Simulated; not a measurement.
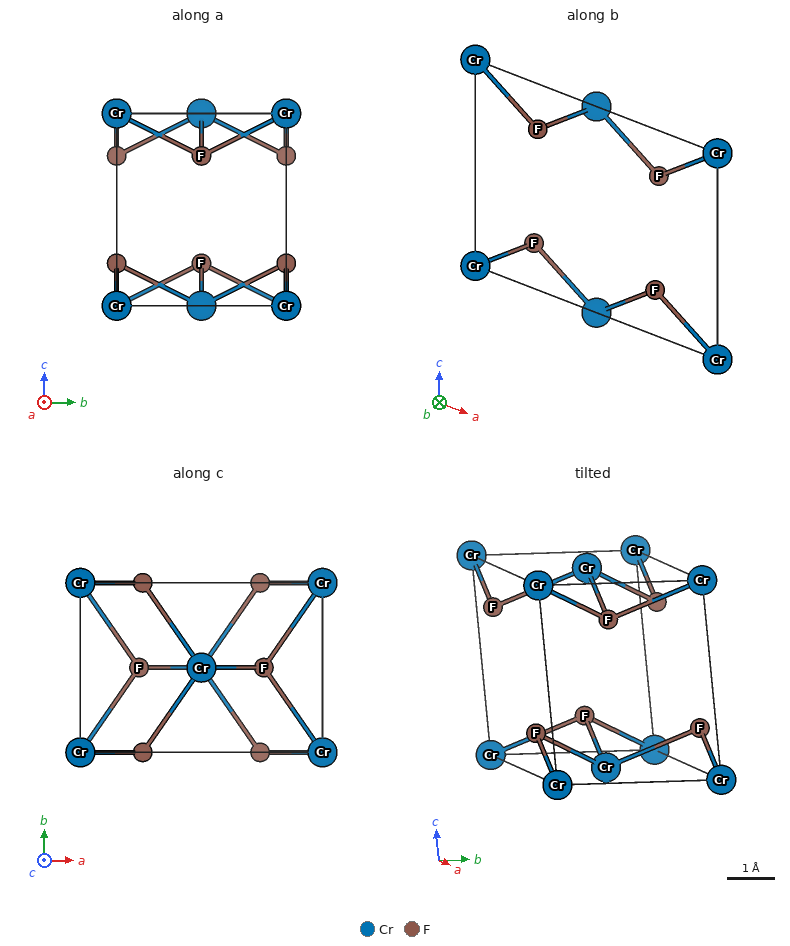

Crystal structure, ball-and-stick style, seen along the a axis, along the b axis, along the c axis and slightly off an axis. Lines trace the edges of the conventional unit cell.

Lattice parameters: a = 5.5677 Å, b = 3.6358 Å, c = 4.4216 Å, α = 90.000°, β = 111.150°, γ = 90.000°.

Write down what is shown as a CIF with its space group and independent sites, with free fractional coordinates to two decimals.

Answer.
```cif
data_structure
_symmetry_space_group_name_H-M 'C 2/m'
_symmetry_Int_Tables_number 12
_cell_length_a 5.5677
_cell_length_b 3.6358
_cell_length_c 4.4216
_cell_angle_alpha 90.000
_cell_angle_beta 111.150
_cell_angle_gamma 90.000
_cell_volume 83.48
loop_
_atom_site_label
_atom_site_type_symbol
_atom_site_symmetry_multiplicity
_atom_site_Wyckoff_symbol
_atom_site_fract_x
_atom_site_fract_y
_atom_site_fract_z
_atom_site_occupancy
Cr1 Cr 2 a 0.00 0.00 0.00 1
F1 F 4 i 0.24 0.50 0.22 1
```

The cell started as a structure type filled with these elements by a generator (whether the compound takes this form wasn't checked). Earlier steps of the study, as a rule a relaxation of our own, may have changed the cell and positions, so they can lie some per cent off the listed ones. It was run through an electronic-structure code as a DFT input.

Run time: the run behind this (6 atoms in its input, 2 SCF iterations) took 15 s on 2 threads of Arm Neoverse V1, with a peak memory of 0.78 GiB. Launch command: `dft run input.yaml --threads 2 --pin off --max-ram 2662MiB --backend cpu --events-out ev --progress --plain --runs-dir out`. The host was shared, and the program was a development build.
